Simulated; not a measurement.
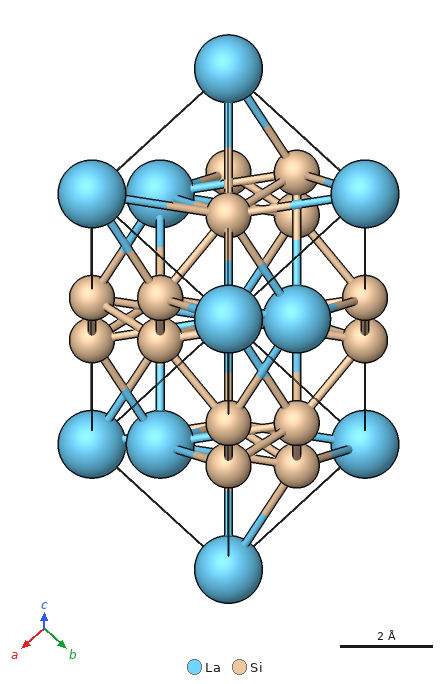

The image is a ball-and-stick drawing of a crystal, viewed along [111]. The parallelepiped is the conventional unit cell.

Cell dimensions are a = 4.23 Å, b = 4.23 Å, c = 13.75 Å, α = 90.00°, β = 90.00°, γ = 90.00°.

The composition is LaSi₂.

Lattice type?

Body-centred tetragonal.

What are the neighbours of La?

Twelve Si at about 3.1 to 3.2 Å.

Describe the bonded network.

The bonds build a three-dimensional framework.

The structure comes from a structure type known for this compound. It was relaxed at fixed volume with DFT PBE, scalar-relativistic, plane waves, PAW.

At this level of theory the cell isn't at rest (compressed, at 5 GPa), so its distances can differ from those at equilibrium, the more so the softer the solid.

Time and hardware: the PBE fixed-volume relaxation behind this (6 atoms in its input) needed 28 s of wall time on 4 threads of Intel Xeon Platinum 8488C (Sapphire Rapids), with a peak memory of 0.71 GiB. The host was shared with other jobs. The program was a development build.
